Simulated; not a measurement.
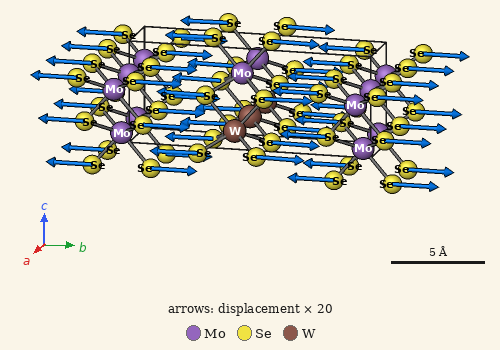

This is a relaxation of crystalline Mo3WSe8 (built on the 2H bulk host type). The starting structure is drawn; blue arrows show the displacements (the part carried along by the change of the cell is left out), 20 times their true length.

A ball-and-stick model of the cell of the calculation, repeated 2 × 1 × 1 with one cell outlined, seen slightly off an axis.

These are results of an electronic-structure code, DFT, PBE-D3(BJ), plane waves, PAW, not measurements.

Input file:
```yaml
crystal:
  lattice:
    - [3.26560675, 0.0, 0.0]
    - [0.0, 13.51239696, 0.0]
    - [0.0, 0.0, 5.6561968]
  atoms:
    - { symbol: Mo, position: [0.5, 0.5, 0.83333334] }
    - { symbol: Mo, position: [0.0, 0.0, 0.66666666] }
    - { symbol: Se, position: [0.0, 0.62100079, 0.66666666] }
    - { symbol: Se, position: [0.5, 0.12100079, 0.83333334] }
    - { symbol: Se, position: [0.0, 0.37899921, 0.66666666] }
    - { symbol: Se, position: [0.5, 0.87899921, 0.83333334] }
    - { symbol: W, position: [0.0, 0.5, 0.33333333] }
    - { symbol: Mo, position: [0.5, 0.0, 0.16666666] }
    - { symbol: Se, position: [0.5, 0.62100079, 0.16666666] }
    - { symbol: Se, position: [0.0, 0.12100079, 0.33333333] }
    - { symbol: Se, position: [0.5, 0.37899921, 0.16666666] }
    - { symbol: Se, position: [0.0, 0.87899921, 0.33333333] }
kpoints:
  mp_grid: { grid: [8, 2, 4] }
hamiltonian:
  xc: pbe
  dispersion: d3bj
scf:
  occupations: { method: fermi_dirac, width: 0.02 }
relax:
  f_tol: 0.005
  cell: {}
```

Question: What happened in the run?

Answer: The energy falls by 26.4 meV per atom in 5 accepted moves (6 points after the start). The largest force component goes from 1.1 to 0.002 eV/Å. The pressure goes from 4.04 to 0.00 GPa. At 1 point the geometry stayed and the basis and grid were re-selected for the new cell (energy shift of 0.2 meV per atom at most each time). The largest moves relative to the cell, 0.14 Å, are those of Se3 and Se5. Se3 goes along +b. By element the largest moves are Se 0.14 Å, W 0.01 Å, Mo 0.01 Å. The volume changes by −4.9 %, with a 3.266 → 3.278 Å (+0.4 %), b 13.512 → 12.746 Å (−5.7 %), c 5.656 → 5.678 Å (+0.4 %). Near-neighbour distances that change, for instance: Mo1–Se11 2.496 → 2.532 Å, Se3–W7 2.496 → 2.528 Å. The space group stays Pmm2 (No. 25). Cost: 19 s on 1 × NVIDIA H100 80GB HBM3 with 2 threads of AMD EPYC 7R13 Processor (Zen 3), on a shared host, peak memory 1.3 GiB.
